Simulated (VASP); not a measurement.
**SiO2: band-structure calculation**

The run: band-structure calculation of SiO2 (3 atoms in the cell). Method and program: DFT, HSE06, plane waves, PAW (VASP 6.6.1).

The structure was built on a prototype by a generator. The geometry comes from this level: r2SCAN.

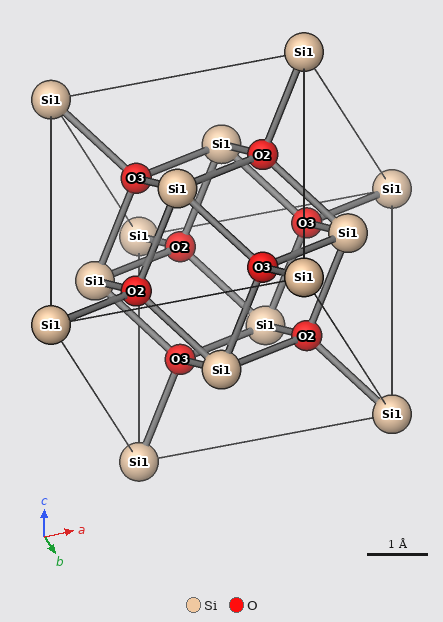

The input geometry (ball-and-stick view of the cell 4 times as large as that of the calculation, set on its symmetry axes, seen at an oblique angle; atoms are numbered from 1 in the order of the input).

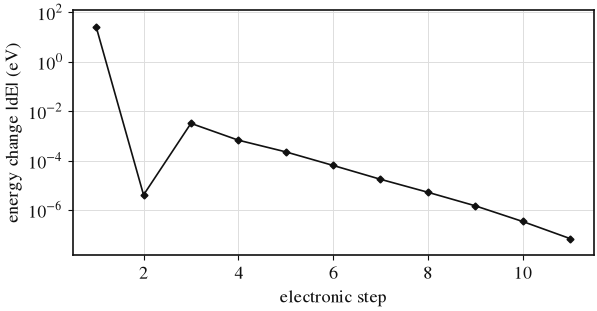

Convergence of the self-consistent field: energy change |dE| against the electronic step. It takes 11 electronic steps.

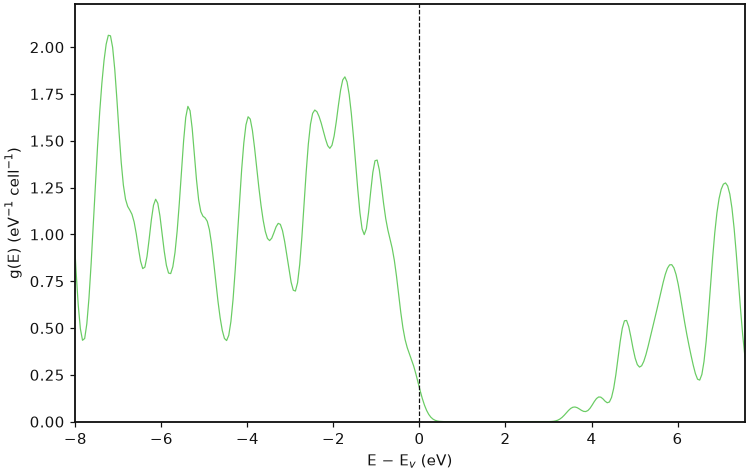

Density of states (the curve is built from the levels of the k mesh with Gaussians 0.4 eV wide, which also blur the band edges), with energies from the valence-band top. There is a gap of 3.57 eV on the k-point mesh. Small ripples come from the finite k-point mesh.

These pictures come from the run below.

INCAR:
```
AEXX = 0.250000
ENCUT = 520.000000
HFSCREEN = 0.207900
SIGMA = 0.010000
EDIFF = 1.00e-07
ALGO = Normal
GGA = PE
PREC = Accurate
PRECFOCK = Fast
IBRION = -1
ISIF = 2
ISMEAR = 0
ISTART = 1
NBANDS = 15
NELM = 120
NSW = 0
LASPH = .TRUE.
LCHARG = .FALSE.
LHFCALC = .TRUE.
LWAVE = .FALSE.
LREAL = .FALSE.
```

KPOINTS:
```
KPOINTS created by Atomic Simulation Environment
0
Gamma
6 6 6
0 0 0
```

KPOINTS_OPT:
```
special points
6
Reciprocal
0.0000000000 0.0000000000 0.0000000000 1
0.5000000000 0.0000000000 0.5000000000 1
0.5000000000 0.2500000000 0.7500000000 1
0.3750000000 0.3750000000 0.7500000000 1
0.5000000000 0.5000000000 0.5000000000 1
0.6250000000 0.2500000000 0.6250000000 1
```

POSCAR:
```
Si O
 1.0000000000000000
    -0.0000000000000000    2.2641691162216273    2.2641691162216273
     2.2641691162216273   -0.0000000000000000    2.2641691162216273
     2.2641691162216273    2.2641691162216273   -0.0000000000000000
 Si  O
   1   2
Cartesian
 -0.0000000000000000  0.0000000000000000 -0.0000000000000000
  1.1320845581108139  1.1320845581108139  1.1320845581108139
  3.3962536743324403  3.3962536743324403  3.3962536743324403
```

OSZICAR:
```
N       E                     dE             d eps       ncg     rms          rms(c)
DAV:   1    -0.250225309526E+02   -0.25023E+02   -0.44114E-01   480   0.599E+00    0.206E+00
DAV:   2    -0.250225268866E+02    0.40660E-05   -0.13827E-02   564   0.929E-01    0.165E+00
DAV:   3    -0.250193555391E+02    0.31713E-02   -0.14728E-03   522   0.335E-01    0.957E-01
DAV:   4    -0.250186911569E+02    0.66438E-03   -0.40969E-04   536   0.166E-01    0.517E-01
DAV:   5    -0.250184669986E+02    0.22416E-03   -0.13397E-04   536   0.101E-01    0.274E-01
DAV:   6    -0.250184036586E+02    0.63340E-04   -0.48397E-05   515   0.627E-02    0.147E-01
DAV:   7    -0.250183862099E+02    0.17449E-04   -0.10211E-05   557   0.289E-02    0.796E-02
DAV:   8    -0.250183809918E+02    0.52181E-05   -0.24140E-06   522   0.138E-02    0.427E-02
DAV:   9    -0.250183795121E+02    0.14797E-05   -0.74301E-07   557   0.756E-03    0.223E-02
DAV:  10    -0.250183791676E+02    0.34445E-06   -0.19379E-07   503   0.409E-03    0.121E-02
DAV:  11    -0.250183790972E+02    0.70353E-07   -0.64721E-08   394   0.246E-03
   1 F= -.25018379E+02 E0= -.25018379E+02  d E =-.396590E-62
       N       E                     dE             ncg
DAV:   1     0.596558664196E+03   -0.32498E+04      196
DAV:   2     0.144090997529E+03   -0.45247E+03      229
DAV:   3     0.123287163236E+03   -0.20804E+02      208
DAV:   4     0.123049084485E+03   -0.23808E+00      229
DAV:   5     0.123047892253E+03   -0.11922E-02      222
DAV:   6     0.123047885227E+03   -0.70256E-05      229
DAV:   7     0.123047885174E+03   -0.53285E-07      175
```

Parts of OUTCAR:
```
k-points           NKPTS =     16   k-points in BZ     NKDIM =    216   number of bands    NBANDS=     15

   NELECT =      16.0000    total number of electrons

   dimension x,y,z NGX =    24 NGY =   24 NGZ =   24
   dimension x,y,z NGXF=    48 NGYF=   48 NGZF=   48

  energy-cutoff  :      520.00
  volume of cell :       23.21
      direct lattice vectors                 reciprocal lattice vectors
     0.000000000  2.264169116  2.264169116    -0.220831561  0.220831561  0.220831561
     2.264169116  0.000000000  2.264169116     0.220831561 -0.220831561  0.220831561
     2.264169116  2.264169116  0.000000000     0.220831561  0.220831561 -0.220831561

 k-points in reciprocal lattice and weights: KPOINTS created by Atomic Simulation Env
   0.00000000  0.00000000  0.00000000       0.005
   0.16666667  0.00000000  0.00000000       0.037
   0.33333333  0.00000000  0.00000000       0.037
   0.50000000  0.00000000  0.00000000       0.019
   0.16666667  0.16666667  0.00000000       0.028
   0.33333333  0.16666667  0.00000000       0.111
   0.50000000  0.16666667  0.00000000       0.111
  -0.33333333  0.16666667  0.00000000       0.111
  -0.16666667  0.16666667  0.00000000       0.056
   0.33333333  0.33333333  0.00000000       0.028
   0.50000000  0.33333333  0.00000000       0.111
  -0.33333333  0.33333333  0.00000000       0.056
   0.50000000  0.50000000  0.00000000       0.014
   0.50000000  0.33333333  0.16666667       0.111
  -0.33333333  0.33333333  0.16666667       0.111
  -0.33333333  0.50000000  0.16666667       0.056

 E-fermi :   8.7121

 k-point     1 :       0.0000    0.0000    0.0000
  band No.  band energies     occupation
      1     -16.3130      2.00000
      2      -9.0828      2.00000
      3       2.3406      2.00000
      4       2.3406      2.00000
      5       2.3406      2.00000
      6       6.1449      2.00000
      7       6.1449      2.00000
      8       6.1449      2.00000
      9      12.3533      0.00000
     10      16.2360      0.00000
     11      16.2360      0.00000
     12      16.2360      0.00000
     13      22.8837      0.00000
     14      22.8837      0.00000
     15      25.1999      0.00000

 k-point     2 :       0.1667    0.0000    0.0000
  band No.  band energies     occupation
      1     -15.8929      2.00000
      2      -9.6197      2.00000
      3       2.0290      2.00000
      4       2.3738      2.00000
      5       2.3739      2.00000
      6       4.9924      2.00000
      7       5.6250      2.00000
      8       5.6251      2.00000
      9      13.9445      0.00000
     10      16.5999      0.00000
     11      17.0119      0.00000
     12      17.0119      0.00000
     13      23.6645      0.00000
     14      23.6645      0.00000
     15      26.6304      0.00000

 k-point     3 :       0.3333    0.0000    0.0000
  band No.  band energies     occupation
      1     -14.6988      2.00000
      2     -11.0626      2.00000
      3       1.3410      2.00000
      4       2.5887      2.00000
      5       2.5888      2.00000
      6       3.6196      2.00000
      7       4.5154      2.00000
      8       4.5154      2.00000
      9      15.7643      0.00000
     10      18.7151      0.00000
     11      19.0734      0.00000
     12      19.0734      0.00000
     13      24.6942      0.00000
     14      24.6943      0.00000
     15      27.5473      0.00000

 k-point     4 :       0.5000    0.0000    0.0000
  band No.  band energies     occupation
      1     -13.0507      2.00000
      2     -12.8437      2.00000
      3       0.9893      2.00000
      4       2.9357      2.00000
      5       2.9357      2.00000
      6       3.1381      2.00000
      7       3.7548      2.00000
      8       3.7548      2.00000
      9      16.5027      0.00000
     10      20.3339      0.00000
     11      20.7493      0.00000
     12      20.7494      0.00000
     13      24.3893      0.00000
     14      24.3893      0.00000
     15      27.0288      0.00000

 k-point     5 :       0.1667    0.1667    0.0000
  band No.  band energies     occupation
      1     -15.7625      2.00000
      2      -9.6935      2.00000
      3       1.5359      2.00000
      4       1.5359      2.00000
      5       2.9682      2.00000
      6       3.8086      2.00000
      7       6.5261      2.00000
      8       6.5261      2.00000
      9      13.7041      0.00000
     10      15.4994      0.00000
     11      17.9532      0.00000
     12      17.9532      0.00000
     13      23.6854      0.00000
     14      23.9111      0.00000
     15      27.2941      0.00000

 k-point     6 :       0.3333    0.1667    0.0000
  band No.  band energies     occupation
      1     -14.8613      2.00000
      2     -10.6172      2.00000
      3       0.3885      2.00000
      4       1.1642      2.00000
      5       1.4222      2.00000
      6       4.9289      2.00000
      7       6.0399      2.00000
      8       6.2949      2.00000
      9      14.3415      0.00000
     10      17.0268      0.00000
     11      19.7286      0.00000
     12      19.9248      0.00000
     13      24.0187      0.00000
     14      24.7852      0.00000
     15      29.3010      0.00000

 k-point     7 :       0.5000    0.1667    0.0000
  band No.  band energies     occupation
      1     -13.3851      2.00000
      2     -12.1728      2.00000
      3      -0.7757      2.00000
      4       1.2059      2.00000
      5       1.4598      2.00000
      6       4.6548      2.00000
      7       5.4085      2.00000
      8       6.0726      2.00000
      9      15.7542      0.00000
     10      19.3588      0.00000
     11      21.2247      0.00000
     12      21.2733      0.00000
     13      22.8594      0.00000
     14      25.0569      0.00000
     15      29.9216      0.00000

 k-point     8 :      -0.3333    0.1667    0.0000
  band No.  band energies     occupation
      1     -13.8828      2.00000
      2     -11.7106      2.00000
      3      -0.7305      2.00000
      4       1.7966      2.00000
      5       2.4610      2.00000
      6       3.6437      2.00000
      7       4.3972      2.00000
      8       6.7973      2.00000
      9      15.9457      0.00000
     10      19.4960      0.00000
     11      19.5811      0.00000
     12      21.0631      0.00000
     13      22.4667      0.00000
     14      25.5156      0.00000
     15      29.8711      0.00000

 k-point     9 :      -0.1667    0.1667    0.0000
  band No.  band energies     occupation
      1     -15.2244      2.00000
      2     -10.3478      2.00000
      3       0.4907      2.00000
      4       2.8309      2.00000
      5       3.2201      2.00000
      6       3.3820      2.00000
      7       4.0125      2.00000
      8       6.8687      2.00000
      9      14.8918      0.00000
     10      17.2676      0.00000
     11      17.5478      0.00000
     12      19.3165      0.00000
     13      23.7327      0.00000
     14      24.7825      0.00000
     15      28.2941      0.00000

 k-point    10 :       0.3333    0.3333    0.0000
  band No.  band energies     occupation
      1     -14.3696      2.00000
      2     -10.6726      2.00000
      3      -1.5187      2.00000
      4       0.3143      2.00000
      5       0.3143      2.00000
      6       6.8609      2.00000
      7       7.1901      2.00000
      8       7.1901      2.00000
      9      12.7799      0.00000
     10      17.1254      0.00000
     11      21.5997      0.00000
     12      21.5997      0.00000
     13      23.3921      0.00000
     14      26.0331      0.00000
     15      30.7944      0.00000

 k-point    11 :       0.5000    0.3333    0.0000
  band No.  band energies     occupation
      1     -13.4459      2.00000
      2     -11.4068      2.00000
      3      -2.8221      2.00000
      4       0.0984      2.00000
      5       0.2415      2.00000
      6       6.6572      2.00000
      7       6.9495      2.00000
      8       7.9505      2.00000
      9      13.3743      0.00000
     10      18.9304      0.00000
     11      21.7020      0.00000
     12      22.7002      0.00000
     13      22.9413      0.00000
     14      26.8745      0.00000
     15      29.5928      0.00000

 k-point    12 :      -0.3333    0.3333    0.0000
  band No.  band energies     occupation
      1     -12.6364      2.00000
      2     -12.4843      2.00000
      3      -2.5566      2.00000
      4       0.5415      2.00000
      5       0.9920      2.00000
      6       5.2563      2.00000
      7       5.9075      2.00000
      8       8.0523      2.00000
      9      15.3874      0.00000
     10      20.0096      0.00000
     11      21.1908      0.00000
     12      21.2279      0.00000
     13      21.7122      0.00000
     14      26.4652      0.00000
     15      30.4276      0.00000

 k-point    13 :       0.5000    0.5000    0.0000
  band No.  band energies     occupation
      1     -13.3993      2.00000
      2     -11.0836      2.00000
      3      -3.6379      2.00000
      4      -0.1855      2.00000
      5      -0.1855      2.00000
      6       7.5194      2.00000
      7       7.5194      2.00000
      8       8.5963      2.00000
      9      12.1615      0.00000
     10      18.6931      0.00000
     11      21.9401      0.00000
     12      23.6845      0.00000
     13      23.6845      0.00000
     14      28.7314      0.00000
     15      28.7577      0.00000

 k-point    14 :       0.5000    0.3333    0.1667
  band No.  band energies     occupation
      1     -13.8707      2.00000
      2     -11.3826      2.00000
      3      -1.4978      2.00000
      4      -0.1152      2.00000
      5       1.9906      2.00000
      6       4.6769      2.00000
      7       6.3760      2.00000
      8       7.5121      2.00000
      9      14.5891      0.00000
     10      18.4101      0.00000
     11      21.0364      0.00000
     12      21.7598      0.00000
     13      22.4029      0.00000
     14      25.8773      0.00000
     15      30.8819      0.00000

 k-point    15 :      -0.3333    0.3333    0.1667
  band No.  band energies     occupation
      1     -12.5922      2.00000
      2     -12.5309      2.00000
      3      -2.2955      2.00000
      4      -0.6744      2.00000
      5       3.2041      2.00000
      6       3.2321      2.00000
      7       7.1185      2.00000
      8       7.6100      2.00000
      9      15.5323      0.00000
     10      18.9521      0.00000
     11      21.1420      0.00000
     12      21.6127      0.00000
     13      22.8290      0.00000
     14      26.1005      0.00000
     15      30.3223      0.00000

 k-point    16 :      -0.3333    0.5000    0.1667
  band No.  band energies     occupation
      1     -12.9379      2.00000
      2     -11.8132      2.00000
      3      -3.2135      2.00000
      4      -0.9849      2.00000
      5       1.5470      2.00000
      6       5.2294      2.00000
      7       7.7070      2.00000
      8       8.3757      2.00000
      9      14.0967      0.00000
     10      19.6656      0.00000
     11      20.2303      0.00000
     12      22.5241      0.00000
     13      23.7460      0.00000
     14      27.1328      0.00000
     15      29.4335      0.00000

  Total       -0.5598622     -0.5598622     -0.5598622      0.0000000      0.0000000      0.0000000
  in kB      -38.6398214    -38.6398214    -38.6398214      0.0000000      0.0000000      0.0000000
  external PRESSURE =     -38.6398214 kB  Pullay stress =       0.0000000 kB

 POSITION                                       TOTAL-FORCE (eV/Angst)
 -----------------------------------------------------------------------------------
      0.00000      0.00000      0.00000        -0.000000     -0.000000      0.000000
      1.13208      1.13208      1.13208         0.000000      0.000000      0.000000
      3.39625      3.39625      3.39625        -0.000000     -0.000000     -0.000000
 -----------------------------------------------------------------------------------
    total drift:                               -0.000030     -0.000034     -0.000033

  FREE ENERGIE OF THE ION-ELECTRON SYSTEM (eV)
  ---------------------------------------------------
  free  energy   TOTEN  =       -25.0183790972 eV

  energy  without entropy=      -25.0183790972  energy(sigma->0) =      -25.01837910
```

Key numbers:

- outcome: converged
- space group (tolerance 0.01 Å): Fm-3m (225)
- electrons treated: 16
- free energy: −25.0184 eV
- Fermi energy: 8.712 eV
- band gap: 3.57 eV
- pressure: −3.86 GPa
- largest force (length of the vector): under 0.001 eV/Å
